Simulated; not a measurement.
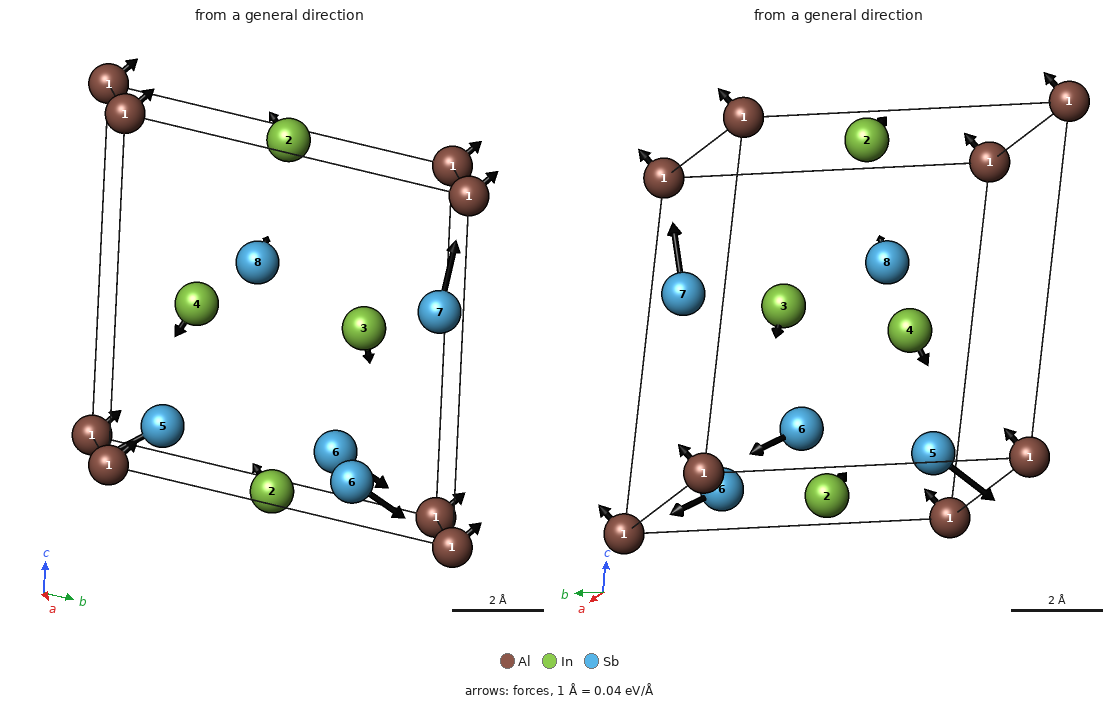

Spheres-only representation of a periodic structure, projected from two general directions. The frame is the cell (the run's own, in a reduced setting); atoms at its boundary are shown with their periodic copies. The arrows are the computed forces on the atoms.

System: AlIn$_{3}$Sb$_{4}$. Level of theory and settings: DFT, PBE with spin-orbit coupling, plane waves, PAW, wavefunction cutoff 420 eV, k-points about 0.24 Å⁻¹ apart, Fermi-Dirac smearing of 0.02 eV, no moments seeded, so the run stays non-magnetic, spinor wavefunctions.

> Are the atoms in equilibrium?

No. The atoms still feel forces of up to about 0.051 eV/Å, above a usual threshold of 0.01 to 0.03 eV/Å.

The cell started as a structure type filled with these elements by a generator (whether the compound takes this form wasn't checked). Earlier steps of the study, as a rule a relaxation of our own, may have changed the cell and positions, so they can lie some per cent off the listed ones. The program was used for an electronic-structure calculation on it.

Cost: the run behind this (8 atoms in its input) took 83 s of wall time on 4 threads of Intel Xeon 6975P-C (Granite Rapids), with a peak memory of 3.9 GiB. The host was shared, so the time is rough. The program was a development build.
